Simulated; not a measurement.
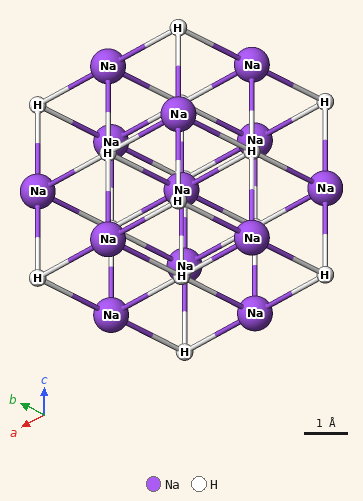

Lattice vibrations of solid NaH (a generated structure), at the zone centre. A ball-and-stick model of the conventional cell (4 times the calculation's cell), seen from a free direction. Lengths and directions refer to the drawn axes.

These are results of DFT PBE, scalar-relativistic, plane waves, PAW, not measurements. (plane-wave cutoff 420 eV; k-point mesh 8 × 8 × 8; occupations fixed; no spin polarisation)

Frequencies are those without the non-analytic (LO–TO) term.

> Which optical modes does it have, at what frequencies, and is it stable there?

The calculation's cell holds 2 atoms, so there are 3 optical modes, in 1 level. The optical modes span T₁u. No level is unstable.

```csv
level,symmetry,frequency (cm⁻¹),activity
1,T₁u,494,infrared-active
```

The modes drawn as arrows (one member of each degenerate set):

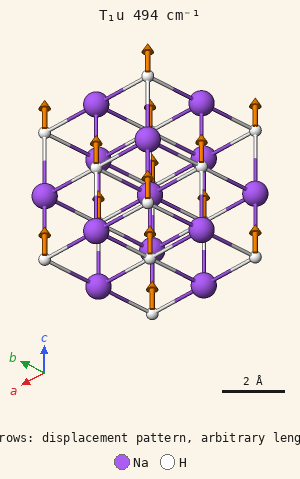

The PBE phonon run behind this took 2 min of wall time on one thread of Intel Xeon Platinum 8259CL (Skylake/Cascade Lake), with a peak memory of 0.6 GiB. The host was shared with other jobs. The program was a development build.
